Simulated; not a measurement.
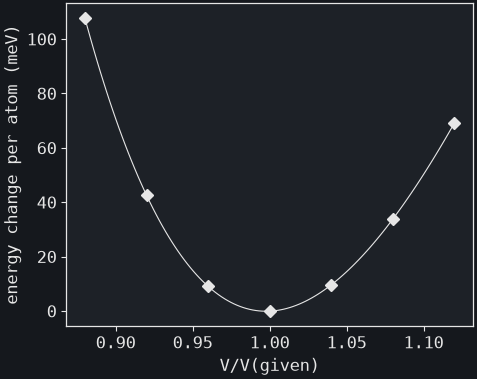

The plot gives the computed energy change per atom against V/V(given).

Method: plane-wave DFT, scalar-relativistic PAW made under PBE with cores redone for the functional, no dispersion; the given relaxed cell is scaled uniformly, energy at zero smearing counts from the unscaled cell, pressure at the given Fermi-Dirac smearing is positive in compression. Level: PBEsol, no spin polarisation.

### For which of these solids was it computed?
A. Ta, P6_3/mmc (No. 194), 18.2 Å³/atom
B. Tl, P6/mmm (No. 191), 28.8 Å³/atom
C. Pd, Fd-3m (No. 227), 23.0 Å³/atom

C, Pd: energy change per atom from 0 meV to 108 meV, V0 22.96 Å³/atom, B0 82.5 GPa. The others give: Tl, energy change per atom from 0.00 meV to 67.50 meV, V0 29 Å³/atom, B0 34.7 GPa; Ta, energy change per atom from 0 meV to 198 meV, V0 18.16 Å³/atom, B0 202 GPa.

Time and hardware: 21 timed runs behind this (PBEsol equation of state; inputs of 2 to 4 atoms) needed 1.4 to 5.2 s of wall time each (median 2.5 s), on 2 threads of Arm Neoverse V1 or Arm Neoverse V2 (where recorded). Some hosts were shared with other jobs. The program was a development build.
